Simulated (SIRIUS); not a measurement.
## HfB2: 7 runs along one coordinate

System: HfB2 (Fm-3m, 3 atoms in the cell).
Method: Kohn-Sham DFT of a periodic cell, PBE, dojo-sr-pbe-0.4.1-standard, no spin polarisation (SIRIUS 7.10.0).

The 7 runs differ only in the geometry, by an even scaling of the cell at fixed fractional positions. The structure was built on a prototype by a generator; it need not be a known phase.

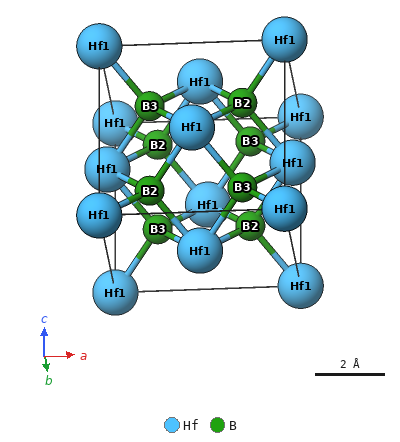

Figure 1. The structure of run 4 (ball-and-stick view of the cell 4 times as large as that of the calculation, set on its symmetry axes, seen at an oblique angle; atoms are numbered from 1 in the order of the input).

### Input of run 4
```
{
  "control": {
    "processing_unit": "cpu",
    "verbosity": 2,
    "num_bands_to_print": 16,
    "print_forces": true,
    "print_stress": true
  },
  "parameters": {
    "electronic_structure_method": "pseudopotential",
    "xc_functionals": ["XC_GGA_X_PBE", "XC_GGA_C_PBE"],
    "gk_cutoff": 8.8,
    "pw_cutoff": 17.6,
    "ngridk": [9, 9, 9],
    "shiftk": [0, 0, 0],
    "smearing": "fermi_dirac",
    "smearing_width": 0.0018374661,
    "num_bands": 16,
    "num_mag_dims": 0,
    "num_dft_iter": 100,
    "energy_tol": 1e-08,
    "density_tol": 1e-06
  },
  "iterative_solver": {
    "type": "davidson",
    "min_tolerance": 1e-09,
    "tolerance_scale": [0.1, 0.25]
  },
  "mixer": {
    "type": "anderson",
    "beta": 0.7,
    "max_history": 8
  },
  "settings": {
    "tol_ne": 1e-10,
    "pseudo_grid_cutoff": 6.5
  },
  "unit_cell": {
    "lattice_vectors": [
      [0.0, 5.132647332574, 5.132647332574],
      [5.132647332574, 0.0, 5.132647332574],
      [5.132647332574, 5.132647332574, 0.0]
    ],
    "atom_coordinate_units": "lattice",
    "atom_types": ["Hf", "B"],
    "atom_files": {
      "Hf": "Hf.json",
      "B": "B.json"
    },
    "atoms": {
      "Hf": [
        [0.0, 0.0, 0.0]
      ],
      "B": [
        [0.25, 0.25, 0.25],
        [0.75, 0.75, 0.75]
      ]
    }
  }
}
```

Command:
```bash
upf_to_json Hf.upf
upf_to_json B.upf
OMP_NUM_THREADS=1 sirius.scf --input=sirius.json --output=out.json --task=0
```

Lattice vectors (Å) and fractional positions of run 4:
```
   0.000000    2.716080    2.716080
   2.716080    0.000000    2.716080
   2.716080    2.716080    0.000000
Hf  0.000000  0.000000  0.000000
B   0.250000  0.250000  0.250000
B   0.750000  0.750000  0.750000
```

Run 2 has the same physical settings and fractional positions; its lattice vectors (Å) are:
```
   0.000000    2.679372    2.679372
   2.679372    0.000000    2.679372
   2.679372    2.679372    0.000000
```

### Results, with one run withheld

| run | volume per atom (Å³) | free energy per atom, from the lowest run given (meV) | pressure (GPa) |
| --- | --- | --- | --- |
| 1 | 12.556 | 25.32 | 9.79 |
| 2 | 12.824 | ? | ? |
| 3 | 13.091 | 3.49 | 3.48 |
| 4 | 13.358 | 0.00 | 0.70 |
| 5 | 13.625 | 0.93 | −1.82 |
| 6 | 13.892 | 5.89 | −4.13 |
| 7 | 14.159 | 14.56 | −6.28 |

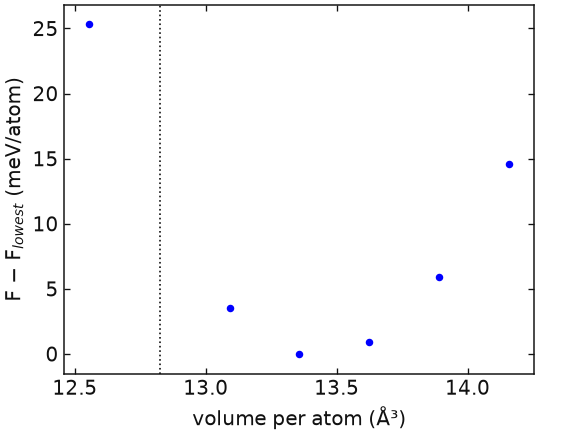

Figure 2. Free energy per atom of the runs given; the dotted line marks run 2.

Fit the runs given and predict run 2.

A cubic polynomial in V^(−2/3) (the Birch–Murnaghan form), fitted to the 6 runs given, misses them by at most 0.01 meV per atom. With x = V^(−2/3) − 0.17700 Å⁻², it reads F = −0.16282 + 26.528 x + 3.9035e+05 x² − 7.741e+05 x³ (meV per atom). At run 2 it gives 11.76 meV per atom, and the run itself gives 11.79. The slope of the fit gives a pressure −dF/dV of 6.49 GPa there, and the run prints 6.47 GPa. The fit has its minimum at 13.433 Å³ per atom, where V d²F/dV² gives 130 GPa: the bulk modulus at this level, since symmetry fixes the shape and the positions.

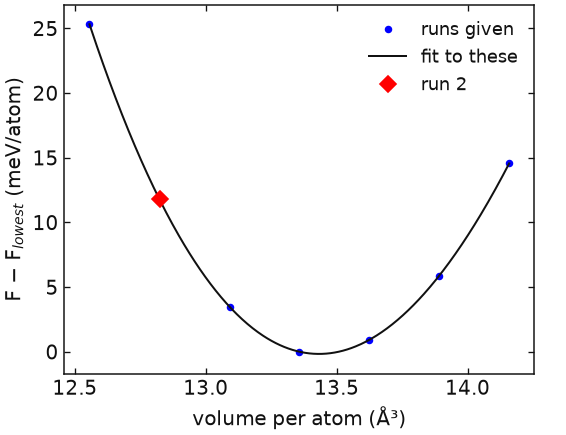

Figure 3. The fit and the withheld run.

### Some lines of the output (run 2)
```
[...]
[find] Free energy (E-TS)             :     -62.21085484 (Ha),    -124.42170968 (Ry)
[find] Efermi                         :       0.42079461
[find] Total energy                   :     -62.21035178 (Ha),    -124.42070355 (Ry)
[find] Free energy (E-TS)             :     -62.21085516 (Ha),    -124.42171033 (Ry)
[find] Efermi                         :       0.42079728
[find] Total energy                   :     -62.21035189 (Ha),    -124.42070378 (Ry)
[find] Free energy (E-TS)             :     -62.21085525 (Ha),    -124.42171049 (Ry)
[find] Efermi                         :       0.42079753
[find] Total energy                   :     -62.21035191 (Ha),    -124.42070381 (Ry)
[find] Free energy (E-TS)             :     -62.21085526 (Ha),    -124.42171053 (Ry)
[find] Efermi                         :       0.42079876
[find] Total energy                   :     -62.21035191 (Ha),    -124.42070382 (Ry)
[find] Free energy (E-TS)             :     -62.21085527 (Ha),    -124.42171054 (Ry)
[find] Efermi                         :       0.42079867
```

Notes: Spin–orbit coupling is left out, which matters for Hf.

Cost: 7 timed runs behind this (PBE single point; inputs of 3 atoms) took 47 to 62 s of wall time each (median 51 s), on one thread of Arm Neoverse V1. The hosts were shared, so the times are rough.
